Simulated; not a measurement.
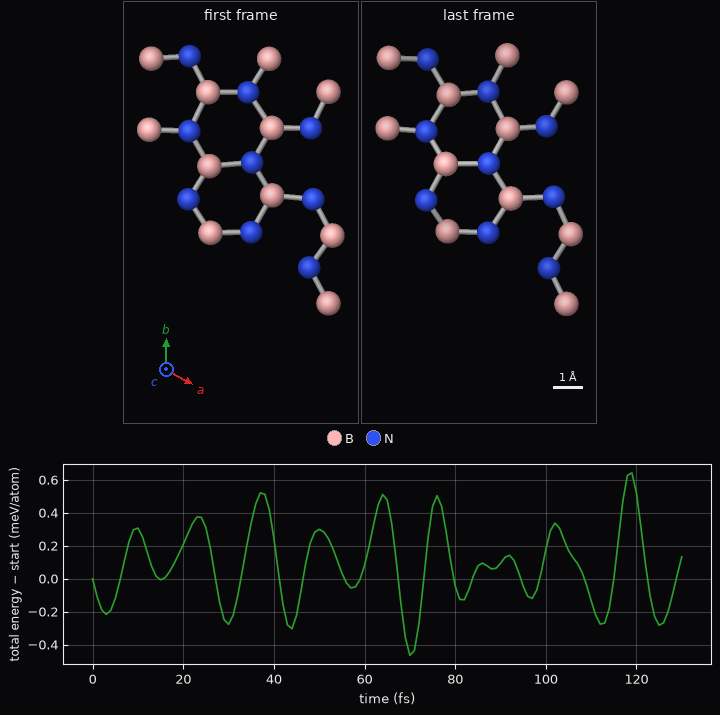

First-principles dynamics of a slab of hBN monolayer (18 atoms in the cell), 130 fs long. It starts from the last geometry of an earlier run, with fresh velocities. The picture is a ball-and-stick view of the simulation cell, with the vacuum cut short, seen along the c axis. Bonds to atoms that aren't drawn are left out.

Theory: DFT PBE, scalar-relativistic, plane waves, PAW. Run with plane-wave cutoff 420 eV; k-point mesh 2 × 2 × 1; Fermi-Dirac smearing 0.05 eV; constant energy (NVE); velocities drawn for 1400 K; time step 1 fs.

**Check the integration.**

The total energy stays between −0.46 and 0.64 meV per atom of its start. A straight-line fit has a slope that amounts to −0.031 meV per atom over 130 fs (under 0.1 % of the mean kinetic energy), and the ripple about it is 0.9 % of the kinetic energy's fluctuation. With a drift under 2 % and a ripple under 7 %, the integration is accurate. Over the second half the temperature averages 1172 K (spread ±190 K). The potential energy in the second half lies on average 27.9 meV per atom above the first frame.

The PBE dynamics run behind this (18 atoms in its input) needed 13 min on one thread of Arm Neoverse V1. Launch command: `dft run input.yaml --threads 1 --pin off --max-ram 3072MiB --backend cpu --events-out ev --progress --plain --runs-dir out`. The host was shared with other jobs. The program was a development build.
